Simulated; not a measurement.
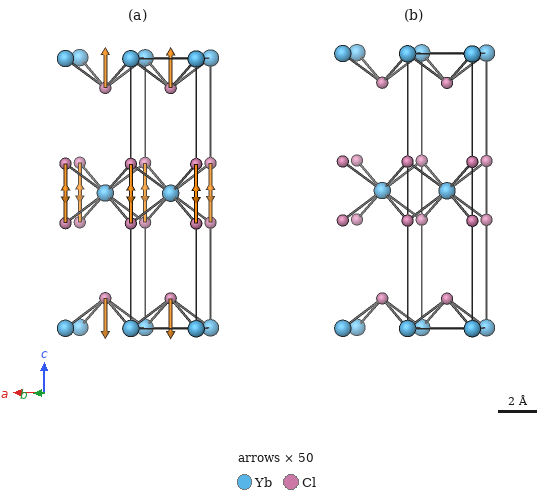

The structure of a crystal of YbCl2 (built on the MoSi2 type) before (left) and after (right) a relaxation, at one scale. The orange arrows give the displacements (the part carried along by the change of the cell is left out), 50 times their true length.

The picture is a ball-and-stick view of the conventional cell (2 times the calculation's cell), repeated 2 × 1 × 1 with one cell outlined, seen from a free direction. Lengths and directions refer to the drawn axes.

Case: volume × 1.070.

Computed with DFT PBE, scalar-relativistic, plane waves, PAW.

Input file:
```yaml
crystal:
  lattice:
    - [-1.7712422558, 1.7712422558, 7.1417640682]
    - [1.7712422558, -1.7712422558, 7.1417640682]
    - [1.7712422558, 1.7712422558, -7.1417640682]
  atoms:
    - { symbol: Yb, position: [0.0, 0.0, 0.0] }
    - { symbol: Cl, position: [0.3897353171, 0.3897353171, 0.0] }
    - { symbol: Cl, position: [0.6102646829, 0.6102646829, 0.0] }
basis:
  ecutwfc: 420
  ecutrho_ratio: 4
kpoints:
  mp_grid: { grid: [14, 14, 14] }
hamiltonian:
  xc: pbe
scf:
  occupations: { method: gaussian, width: 0.05 }
output:
  forces: true
  stress: true
  eigenvalues: true
relax:
  f_tol: 0.01
  max_steps: 40
  cell: { stress_tol: 0.1, fix: [volume] }
```

Run as
```bash
dft run input.yaml --threads 2 --pin off --max-ram 2662MiB --backend cpu --events-out ev --progress --plain --runs-dir out
```

Q: What changed between the two?

A: The largest moves relative to the cell, 0.044 Å, are those of Cl2 and Cl3. Cl3 goes along −c. Yb stays in place. The drawn cell changes at constant volume: a = b 3.542 → 3.510 Å (−0.9 %), c 14.284 → 14.547 Å (+1.8 %). Among the contacts that change: Yb1–Yb1 3.542 → 3.510 Å, Yb1–Cl2 2.959 → 2.932 Å. The space group stays I4/mmm (No. 139). After 3 accepted moves (4 points after the start) the energy has fallen by 2.5 meV per atom. Largest force component: 0.14 eV/Å at the start, 0.0036 eV/Å at the end. The pressure goes from −0.96 to −0.14 GPa. The SCF was repeated once at an unchanged geometry on a basis and grid sized afresh for the cell, which shifted the energy by less than 0.05 meV per atom at most.

Limits of the set-up: without a dispersion correction the spacing of layers or molecules that only dispersion holds together is unreliable; 4f states are treated without a Hubbard U.

Run time: the PBE fixed-volume relaxation behind this (3 atoms in its input) took 87 s of wall time on 2 threads of Arm Neoverse V2, with a peak memory of 0.66 GiB. The host was shared, so the time is rough. The program was a development build.
